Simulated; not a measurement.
Density-of-states calculation of ThGe2Pd2 (part 1 of 2)

The run: density-of-states calculation of ThGe2Pd2 (I4/mmm, 5 atoms in the cell). Method and program: DFT PBE, spin-orbit coupling, plane waves, PAW.

Figures and captions count atoms from 1; the log counts them from 0 in places.

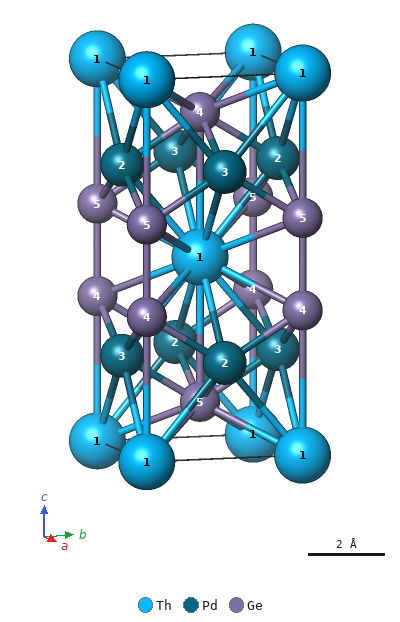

Fig. 1: The structure as given in the input (ball-and-stick view of the cell 2 times as large as that of the calculation, set on its symmetry axes, seen slightly off an axis; atoms are numbered from 1 in the order of the input).

## Summary

- outcome: converged
- space group (tolerance 0.01 Å): I4/mmm (139)
- electrons treated: 76
- free energy: −35850.9720 eV
- Fermi energy: 15.959 eV
- gap on the k-point mesh: none (metallic)
- net moment of the cell: 0.00 μB
- integrated absolute moment: 0.00 μB
- pressure: −0.11 GPa
- largest force (length of the vector): 0.011 eV/Å
- hardware: 4 threads of Arm Neoverse V1, 24 GiB of memory available, shared host
- wall time: 1.8 min (CPU time 6.6 min)
- peak memory: 1.8 GiB

## Input file
```yaml
crystal:
  lattice:
    - [-2.1682483381, 2.1682483381, 5.1145782405]
    - [2.1682483381, -2.1682483381, 5.1145782405]
    - [2.1682483381, 2.1682483381, -5.1145782405]
  atoms:
    - { symbol: Th, position: [0.0, 0.0, 0.0] }
    - { symbol: Pd, position: [0.75, 0.25, 0.5] }
    - { symbol: Pd, position: [0.25, 0.75, 0.5] }
    - { symbol: Ge, position: [0.3790279547, 0.3790279547, 0.0] }
    - { symbol: Ge, position: [0.6209720453, 0.6209720453, 0.0] }
basis:
  ecutwfc: 420
  ecutrho_ratio: 4
kpoints:
  mp_grid: { grid: [10, 10, 10] }
hamiltonian:
  xc: pbe
scf:
  occupations: { method: gaussian, width: 0.05 }
output:
  forces: true
  stress: true
  eigenvalues: true
  populations: true
  hubbard: { sites: [{ species: Th, l: f }] }
  dos: { projected: true, de: 0.02 }
  write_density: true
  write_potential: true
  elf: true
  volumetric_format: npy
magnetization:
  noncollinear: true
  spin_orbit: true
```

Command:
```bash
dft run input.yaml --threads 4 --pin off --max-ram 8192MiB --backend cpu --events-out ev --progress --plain --runs-dir out
```

## Output
```
Th: projections on atomic orbitals take those of the free atom [Xe 4f14 5d10] 5f0 6s2 6p6 6d2 7s2, of charge +0.00 (hamiltonian.pseudopotentials.projection_atoms); the dataset's partial waves leave at most 4.1e-5 of an orbital's norm unspanned inside its sphere
Engine: dft, aarch64-unknown-linux-gnu
Pseudopotentials: kind: paw_fr
Pseudopotential: Th, paw_fr, valence charge 12, recommended cutoff 420 eV (normal), Th.paw#standard-fr
Pseudopotential: Pd, paw_fr, valence charge 18, recommended cutoff 420 eV (normal), Pd.paw#standard-fr
Pseudopotential: Ge, paw_fr, valence charge 14, recommended cutoff 420 eV (normal), Ge.paw#standard-fr
Functional definition: PBE
  parameter kappa = 0.804
  parameter beta = 0.06672455060314922
  exchange = pbe_x(kappa = kappa, mu = beta*pi^2/3)
  correlation = pbe_c(beta = beta)
non-collinear run that drives no moment, with spin-orbit: no starting moment large enough to seed its density (crystal.atoms[].spin), no starting occupations that ask for one, no magnetisation constraint and no magnetic field, so the semilocal B_xc is pinned to zero
Crystal: 5 atoms, lattice volume = 96.181 Å³
Basis set: ecut = 420 eV, 1865 PW (Γ), exchange–correlation on 80×80×80 points (8 copies of the dense FFT grid, shifted against one another)
Bands: 92, of which v1, the nominal top of the filled ones, is band 76 counted from 1 (75 counted from 0)
Symmetry: 16 space group operations + 16 with time reversal
Magnetic group: BNS 139.532 (UNI 1192), of the structure as read, at distance tolerance 4.6e-5 Å
k-points: 102 of 1000
Projection manifold: j_resolved (fully-relativistic pseudo-atomic orbitals)
Non-local potential: Th, projectors of the file, l = 0: 3, l = 1: 4, l = 2: 4, l = 3: 6
Non-local potential: Pd, projectors of the file, l = 0: 2, l = 1: 4, l = 2: 4, l = 3: 2
Non-local potential: Ge, projectors of the file, l = 0: 2, l = 1: 4, l = 2: 6, l = 3: 2
PAW form: soft (Blöchl's): semilocal exchange-correlation on the pseudo side does not see the compensation charge
PAW one-centre angular grid: Th, 590 points (default); XC on 64 Gauss nodes
PAW one-centre angular grid: Pd, 590 points (default); XC on 64 Gauss nodes
PAW one-centre angular grid: Ge, 590 points (default); XC on 64 Gauss nodes
Initial density: superposition of atomic densities (chi_scale 0.1, normalization cell, long waves kept (reshape's long-wave potential 0.00 eV rms))
Initial wavefunctions: pseudopotential atomic-orbital guess
Functional: x = pbe(κ = 0.804, μ = 0.2195149727645171), c = pbe(β = 0.06672455060314922)
SCF iter   1: F=—  HF=-35879.153939 eV  |F-HF|=—  |Δ(HF+E_count)|=         —  Δρ=5.62e-1  dr2=7.51e2  dr2_m=0.00e0 (ungated)  ethr=3.10e-3  |M|=0.00e0 ∫|m|=0.00e0 μB  |m|>n=0.0e0 m-floor=0.0e0 τ_xc=0.0e0  β_m=0.30  ⟨swp⟩=6.1  Hψ=20664  notcnv=0
preconditioner: auto → Kerker (q_TF=auto, 2.623 Å⁻¹)  [metal: Δε(μ)=0.002 eV  Ē_g=13.364 eV  σ=0.050 eV  W_gap=0.02  n_scr=32 (ndim 8)  ℏωp=28.8 eV  f_vac=0.000  D(μ)=12.26/eV (n_scr^D=202)]
spin=Noncollinear: Kerker preconditioning applied to the charge; magnetization (m_x, m_y, m_z) channels mix plain (no charge-response kernel on spin).
SCF iter   2: F=—  HF=-35855.328971 eV  |F-HF|=—  |Δ(HF+E_count)|=    2.38e1  Δρ=1.30e-1  dr2=1.93e1  dr2_m=0.00e0 (ungated)  ethr=3.10e-3  |M|=0.00e0 ∫|m|=0.00e0 μB  |m|>n=0.0e0 m-floor=0.0e0 τ_xc=0.0e0  β_m=0.28  ⟨swp⟩=6.5  Hψ=14026  notcnv=0  defer=660
SCF iter   3: F=—  HF=-35853.275915 eV  |F-HF|=—  |Δ(HF+E_count)|=    2.05e0  Δρ=8.26e-2  dr2=8.86e0  dr2_m=0.00e0 (ungated)  ethr=3.10e-3  |M|=0.00e0 ∫|m|=0.00e0 μB  |m|>n=0.0e0 m-floor=0.0e0 τ_xc=0.0e0  β_m=0.64  ⟨swp⟩=2.9  Hψ=9524  notcnv=0  defer=1004
SCF iter   4: F=—  HF=-35851.334414 eV  |F-HF|=—  |Δ(HF+E_count)|=    1.94e0  Δρ=2.56e-2  dr2=9.64e-1  dr2_m=0.00e0 (ungated)  ethr=3.10e-3  |M|=0.00e0 ∫|m|=0.00e0 μB  |m|>n=0.0e0 m-floor=0.0e0 τ_xc=0.0e0  β_m=0.75  ⟨swp⟩=4.5  Hψ=9522  notcnv=0  defer=1034
SCF iter   5: F=—  HF=-35850.978635 eV  |F-HF|=—  |Δ(HF+E_count)|=   3.56e-1  Δρ=4.77e-3  dr2=3.90e-2  dr2_m=0.00e0 (ungated)  ethr=1.27e-3  |M|=0.00e0 ∫|m|=0.00e0 μB  |m|>n=0.0e0 m-floor=0.0e0 τ_xc=0.0e0  β_m=0.88  ⟨swp⟩=4.7  Hψ=9423  notcnv=0  defer=1004
SCF iter   6: F=—  HF=-35850.975738 eV  |F-HF|=—  |Δ(HF+E_count)|=   2.90e-3  Δρ=2.30e-3  dr2=8.58e-3  dr2_m=0.00e0 (ungated)  ethr=5.13e-5  |M|=0.00e0 ∫|m|=0.00e0 μB  |m|>n=0.0e0 m-floor=0.0e0 τ_xc=0.0e0  β_m=0.77  ⟨swp⟩=3.6  Hψ=8388  notcnv=0  defer=1000
SCF iter   7: F=—  HF=-35850.973287 eV  |F-HF|=—  |Δ(HF+E_count)|=   2.45e-3  Δρ=1.66e-3  dr2=6.04e-3  dr2_m=0.00e0 (ungated)  ethr=1.13e-5  |M|=0.00e0 ∫|m|=0.00e0 μB  |m|>n=0.0e0 m-floor=0.0e0 τ_xc=0.0e0  β_m=0.82  ⟨swp⟩=2.0  Hψ=6590  notcnv=0  defer=994
SCF iter   8: F=—  HF=-35850.972535 eV  |F-HF|=—  |Δ(HF+E_count)|=   7.52e-4  Δρ=1.10e-3  dr2=3.10e-3  dr2_m=0.00e0 (ungated)  ethr=7.94e-6  |M|=0.00e0 ∫|m|=0.00e0 μB  |m|>n=0.0e0 m-floor=0.0e0 τ_xc=0.0e0  β_m=0.91  ⟨swp⟩=1.3  Hψ=4229  notcnv=0  defer=996
SCF iter   9: F=—  HF=-35850.972214 eV  |F-HF|=—  |Δ(HF+E_count)|=   3.20e-4  Δρ=7.12e-4  dr2=1.29e-3  dr2_m=0.00e0 (ungated)  ethr=4.08e-6  |M|=0.00e0 ∫|m|=0.00e0 μB  |m|>n=0.0e0 m-floor=0.0e0 τ_xc=0.0e0  β_m=0.82  ⟨swp⟩=1.5  Hψ=4289  notcnv=0  defer=994
SCF iter  10: F=—  HF=-35850.971977 eV  |F-HF|=—  |Δ(HF+E_count)|=   2.38e-4  Δρ=7.44e-5  dr2=1.28e-5  dr2_m=0.00e0 (ungated)  ethr=1.70e-6  |M|=0.00e0 ∫|m|=0.00e0 μB  |m|>n=0.0e0 m-floor=0.0e0 τ_xc=0.0e0  β_m=0.91  ⟨swp⟩=2.2  Hψ=7085  notcnv=0  defer=994
SCF iter  11: F=—  HF=-35850.971951 eV  |F-HF|=—  |Δ(HF+E_count)|=   2.56e-5  Δρ=2.67e-5  dr2=1.03e-6  dr2_m=0.00e0 (ungated)  ethr=1.69e-8  |M|=0.00e0 ∫|m|=0.00e0 μB  |m|>n=0.0e0 m-floor=0.0e0 τ_xc=0.0e0  β_m=0.96  ⟨swp⟩=2.0  Hψ=6280  notcnv=0  defer=996
SCF iter  12: F=—  HF=-35850.971951 eV  |F-HF|=—  |Δ(HF+E_count)|=   1.59e-7  Δρ=1.07e-5  dr2=1.27e-7  dr2_m=0.00e0 (ungated)  ethr=1.35e-9  |M|=0.00e0 ∫|m|=0.00e0 μB  |m|>n=0.0e0 m-floor=0.0e0 τ_xc=0.0e0  β_m=0.94  ⟨swp⟩=2.0  Hψ=7265  notcnv=0  defer=996
SCF iter  13: F=-35850.971951 eV  HF=-35850.971951 eV  |F-HF|=4.94e-8  |Δ(HF+E_count)|=   1.18e-8  Δρ=6.37e-6  dr2=5.74e-8  dr2_m=0.00e0 (ungated)  ethr=1.32e-10  |M|=0.00e0 ∫|m|=0.00e0 μB  |m|>n=0.0e0 m-floor=0.0e0 τ_xc=0.0e0  ⟨swp⟩=16.0  Hψ=34517  notcnv=0
SCF 1 converged in 13 iterations: F = -35850.971951 eV  dr2 = 5.74e-8
  greatest PAW one-centre occupation: 0.999 electrons in one spin orbital (limit 2), on the Pd atom at site 2 (counted from 0), in its partial waves of l = 0
```

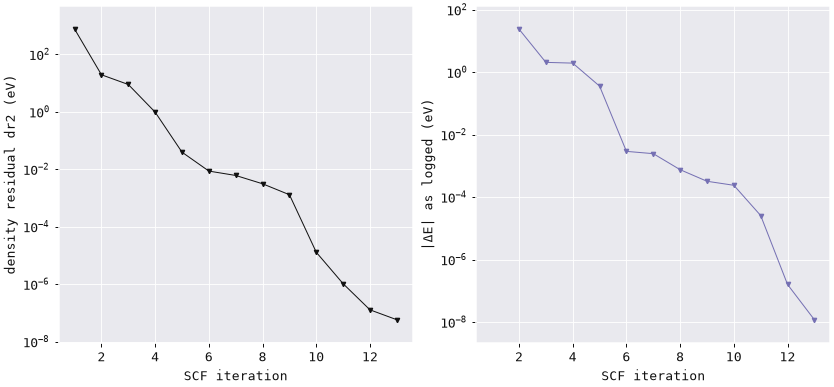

Fig. 2: Convergence of the self-consistent field: density residual dr2 and size of the energy change against the SCF iteration. The residual falls at every step.

```
SCF converged after 13 iterations
Magnetization: |M| = 0.0000 μB,  M = (+0.0000, +0.0000, +0.0000) μB
Absolute magnetization: 0.0000 μB (∫|m|)
  site 0: m = (+0.0000, +0.0000, +0.0000) μB, |m| = 0.0000 μB  (R = 1.36 Å)
  site 1: m = (+0.0000, +0.0000, +0.0000) μB, |m| = 0.0000 μB  (R = 1.05 Å)
  site 2: m = (+0.0000, +0.0000, +0.0000) μB, |m| = 0.0000 μB  (R = 1.05 Å)
  site 3: m = (+0.0000, +0.0000, +0.0000) μB, |m| = 0.0000 μB  (R = 1.02 Å)
  site 4: m = (+0.0000, +0.0000, +0.0000) μB, |m| = 0.0000 μB  (R = 1.02 Å)
Free energy (F): -35850.971951 eV
Harris-Foulkes:  -35850.971951 eV  (|F-HF|=4.94e-8)
Internal energy: -35850.969651 eV  (E = F + TS)
E sigma→0 (E₀):  -35850.970801 eV
Entropy (-TS):   -0.002300 eV (-0.460 meV/atom)
Fermi energy:    15.959090 eV
--- Per-component energies (eV) ---
  E_band       = -532.394998
  E_kinetic    = 1479.024710
  E_local      = -9734.277419  (includes V_loc(G=0)·N_el)
  E_nonlocal   = 1423.645840
  E_hartree    = 4183.110370
  E_xc         = -880.900941
  E_vxc        = -733.560765  (∫ρ·V_xc dr)
  E_paw        = -23662.161083  (= ΣΔE_a)
  E_vpaw       = -1333.430759  (= ΣTr[D̂ρ^β])
  E_aug_tail   = 0.000910  (compensation charges beyond the density's cutoff)
  E_ewald      = -8659.412037
  E_smearing   = -0.002300  (= −TS)
  E_closure    = -0.000000  (closes the sum)
  Σ components = -35850.971951   (vs F -35850.971951, Δ=0.00e0)
--- Forces (eV/Å), atoms counted from 1 ---
  atom   1  Th     0.00000000    -0.00000000     0.00000000
  atom   2  Pd     0.00000000     0.00000000     0.00000000
  atom   3  Pd     0.00000000     0.00000000     0.00000000
  atom   4  Ge     0.00000000    -0.00000000    -0.01134436
  atom   5  Ge     0.00000000    -0.00000000     0.01134436
  max |Σ_I F_I| component: 4.51e-17 eV/Å
--- Stress (GPa, compression-positive) ---
       -0.132509       0.000000       0.000000
        0.000000      -0.132509       0.000000
       -0.000000      -0.000000      -0.069966
  P = ⅓ Tr σ = -0.1117 GPa (-1.117 kbar)
--- Band table (eV; the first three rows and the last of 102) ---
  k-point 0: bands = ["-68.7651", "-68.7651", "-68.7570", "-68.7570", "-37.6182", "-37.6182", "-37.5896", "-37.5896", "-33.1585", "-33.1585", "-33.1569", "-33.1569", "-33.1449", "-33.1449", "-33.0883", "-33.0883", "-23.7754", "-23.7754", "-8.7981", "-8.7981", "-8.7595", "-8.7595", "-8.7366", "-8.7366", "-8.7266", "-8.7266", "-8.2271", "-8.2271", "-8.2037", "-8.2037", "-8.1465", "-8.1465", "-8.1448", "-8.1448", "-8.1388", "-8.1388", "-8.1338", "-8.1338", "-7.4751", "-7.4751", "0.0602", "0.0602", "0.1676", "0.1676", "4.9152", "4.9152", "7.9561", "7.9561", "10.0119", "10.0119", "11.4440", "11.4440", "11.4874", "11.4874", "11.6162", "11.6162", "12.8039", "12.8039", "13.0120", "13.0120", "13.1075", "13.1075", "13.1292", "13.1292", "13.6687", "13.6687", "13.7654", "13.7654", "14.3989", "14.3989", "14.4026", "14.4026", "14.5878", "14.5878", "14.9245", "14.9245", "16.3575", "16.3575", "16.3936", "16.3936", "17.4758", "17.4758", "17.8843", "17.8843", "17.9511", "17.9511", "18.3560", "18.3560", "18.4409", "18.4409", "18.4793", "18.4793"]
```
